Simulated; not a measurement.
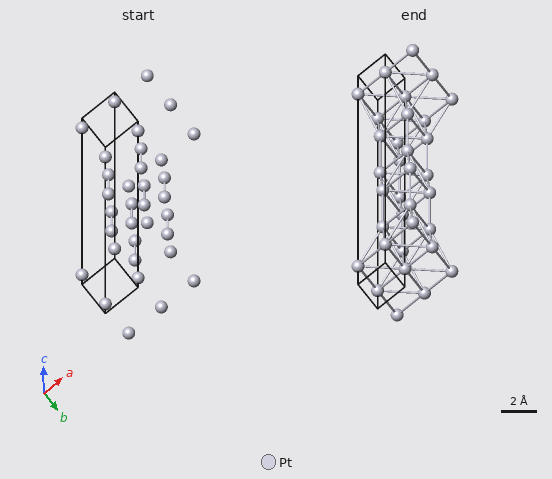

The structure of solid Pt (built on the O_166 type) (coarse preliminary run) before (left) and after (right) a relaxation, at one scale.

The picture is a ball-and-stick view of the conventional cell (3 times the calculation's cell), repeated 2 × 2 × 1 with one cell outlined, seen from a free direction. Lengths and directions refer to the drawn axes.

Case: O type (R-3m, No. 166).

Level of theory: DFT PBE, scalar-relativistic, plane waves, PAW. Set-up: plane-wave cutoff 420 eV; k-point mesh 6 × 6 × 6; occupations gaussian; smearing width 0.1 eV; no spin polarisation; cell and atoms relaxed; force threshold 0.04 eV/Å; at most 70 steps.

Summarise the run.

The largest moves relative to the cell, 0.44 Å, are those of Pt atoms. The drawn cell changes as follows: a = b 3.285 → 2.752 Å (−16.2 %), c 11.798 → 14.809 Å (+25.5 %); the volume changes by −11.9 %. Near-neighbour distances that change, for instance: Pt–Pt 1.362 → 2.590 Å, Pt–Pt 3.285 → 2.752 Å, Pt–Pt 3.195 → 2.834 Å. The space group stays R-3m (No. 166). Over 9 accepted moves (12 points after the start) the energy falls by 34931 meV per atom. The largest force component goes from 320 to 0.006 eV/Å. The pressure goes from 625.08 to −0.23 GPa. The line search rejected the trial step at point 7 of the run, counted from 0. The SCF was repeated twice at an unchanged geometry on a basis and grid sized afresh for the cell, which shifted the energy by 25.0 meV per atom at most. The run took roughly 10 core-seconds on a shared host.
